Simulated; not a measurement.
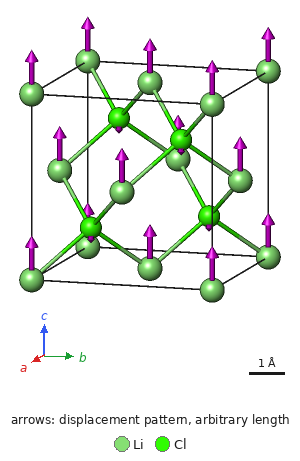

One vibrational mode of a crystal of LiCl (a generated structure) at the zone centre. The purple arrows give the relative displacements of the atoms. A ball-and-stick model of the conventional cell (4 times the calculation's cell), seen slightly off an axis. Lengths and directions refer to the drawn axes.

Computed with DFT PBE, scalar-relativistic, plane waves, PAW.

The input:
```yaml
crystal:
  lattice:
    - [0.0, 2.7578258545, 2.7578258545]
    - [2.7578258545, 0.0, 2.7578258545]
    - [2.7578258545, 2.7578258545, 0.0]
  atoms:
    - { symbol: Li, position: [0.0, 0.0, 0.0] }
    - { symbol: Cl, position: [0.25, 0.25, 0.25] }
basis:
  ecutwfc: 420
kpoints:
  mp_grid: { grid: [8, 8, 8] }
hamiltonian:
  xc: pbe
scf:
  occupations: { method: fixed }
output:
  eigenvalues: true
phonons:
  method: dfpt
  dielectric: true
  rigid_motions: translations
  eigenvectors: true
  qmesh: [4, 4, 4]
  temperatures: { t_max: 1000, t_step: 100 }
  qpath:
    path:
      - [[0.0, 0.0, 0.0], [-0.5, -0.5, 0.0], [-0.375, -0.375, 0.25]]
      - [[-0.375, 0.0, 0.375], [0.0, 0.0, 0.0], [0.0, 0.0, 0.5], [-0.5, -0.25, 0.25], [-0.5, -0.5, 0.0]]
    npoints: 8
```

Launched with:
```bash
dft run input.yaml --threads 1 --pin off --max-ram 2048MiB --backend cpu --events-out ev --progress --plain --runs-dir out
```

Frequencies are those without the non-analytic (LO–TO) term.

### What mode is this, and where does it lie in the spectrum?

This is the T₂ mode (triply degenerate; one member of the set is drawn) at 303 cm⁻¹, the only optical level, infrared- and Raman-active by symmetry. The Li sublattice moves against the Cl sublattice, along c; the kinetic energy is shared as Li 84 %, Cl 16 %. Its infrared intensity is 13 (D/Å)²/amu for the set. The value is the transverse one; the longitudinal partner lies at 423 cm⁻¹.

Timing: the PBE phonon run behind this took 3.1 min of wall time on one thread of Arm Neoverse V1, with a peak memory of 0.68 GiB. The host was shared, so the time is rough. The program was a development build.
